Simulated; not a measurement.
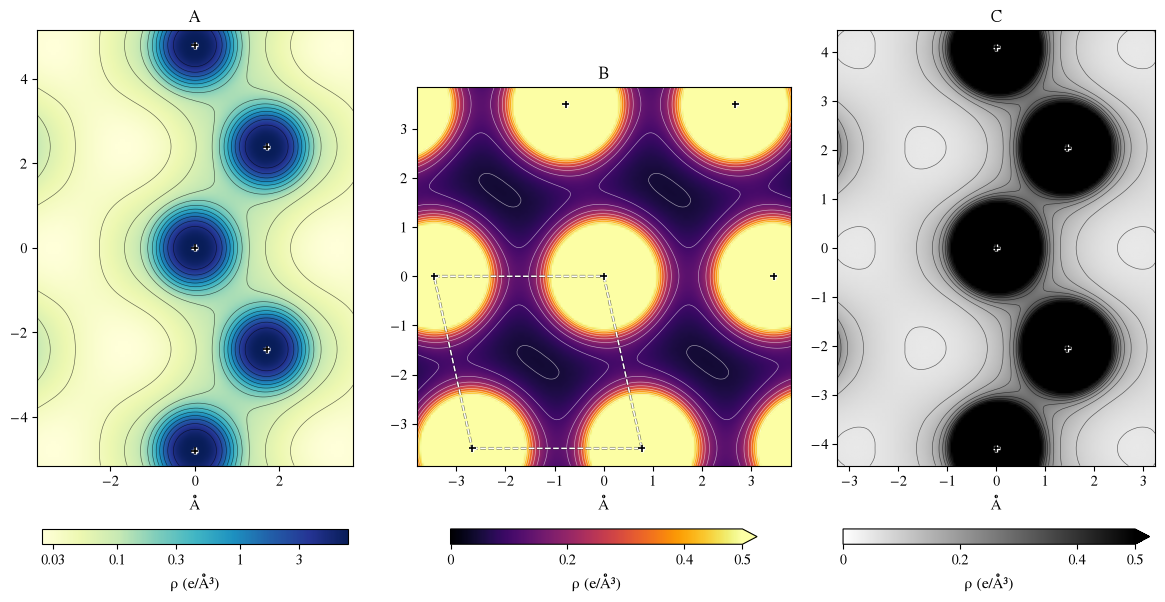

The valence pseudo-density of 3 systems, each on a plane through atoms (crosses mark nuclei in the plane).

Level of theory: DFT, revPBE, plane waves (420 eV) with PAW, scalar-relativistic.

System 1: Pb, the (010) plane of the conventional cell. Space group C2/c; set up as Pb, beta-Sn type; a generated structure, not necessarily the stable one.

```
CELL_PARAMETERS angstrom
0.28939 0.28939 -3.42820
-7.92676 7.92676 0.00000
2.39323 2.39323 1.18408
ATOMIC_POSITIONS crystal
Pb 0.50000 0.86535 0.75000
Pb 0.00000 0.36535 0.75000
Pb 0.50000 0.13465 0.25000
Pb 0.00000 0.63465 0.25000
```

System 2: Sc, the (110) plane of the conventional cell. Space group Fd-3m; set up as Sc, diamond; a generated structure, not necessarily the stable one; a base cell at its own volume.

```cif
data_structure
_symmetry_space_group_name_H-M 'P 1'
_symmetry_Int_Tables_number 1
_cell_length_a 6.7853
_cell_length_b 6.7853
_cell_length_c 6.7853
_cell_angle_alpha 90.000
_cell_angle_beta 90.000
_cell_angle_gamma 90.000
_cell_volume 312.40
loop_
_atom_site_label
_atom_site_type_symbol
_atom_site_fract_x
_atom_site_fract_y
_atom_site_fract_z
_atom_site_occupancy
Sc1 Sc 0.75000 0.25000 0.25000 1
Sc2 Sc 0.25000 0.75000 0.25000 1
Sc3 Sc 0.25000 0.25000 0.75000 1
Sc4 Sc 0.75000 0.75000 0.75000 1
Sc5 Sc 0.50000 0.00000 0.00000 1
Sc6 Sc 0.00000 0.50000 0.00000 1
Sc7 Sc 0.00000 0.00000 0.50000 1
Sc8 Sc 0.50000 0.50000 0.50000 1
```

System 3: Ti, the (110) plane of the conventional cell. Space group Fd-3m; set up as Ti, diamond; a generated structure, not necessarily the stable one; a base cell at its own volume; computed without spin polarisation.

Which map belongs to which system?

Answer. Panel A is system 2, Sc: the plane holds Sc. Sc–Sc (2.94 Å): ρ at the midpoint is about 0.14 e/Å³. Panel B is system 1, Pb: the plane holds Pb. Pb–Pb (3.45 Å): the density is about 0.13 e/Å³ at the midpoint. Panel C is system 3, Ti: the plane holds Ti. Ti–Ti (2.51 Å): ρ is about 0.28 e/Å³ halfway.

Timing: 3 timed runs behind this (inputs of 2 atoms) took 1.4 to 38 s of wall time each, on 2 threads of Arm Neoverse V1 or Arm Neoverse V2. Launch command: `dft run input.yaml --threads 2 --pin off --max-ram 5120MiB --backend cpu --events-out ev --progress --plain --runs-dir out`. The hosts were shared, and the program was a development build.
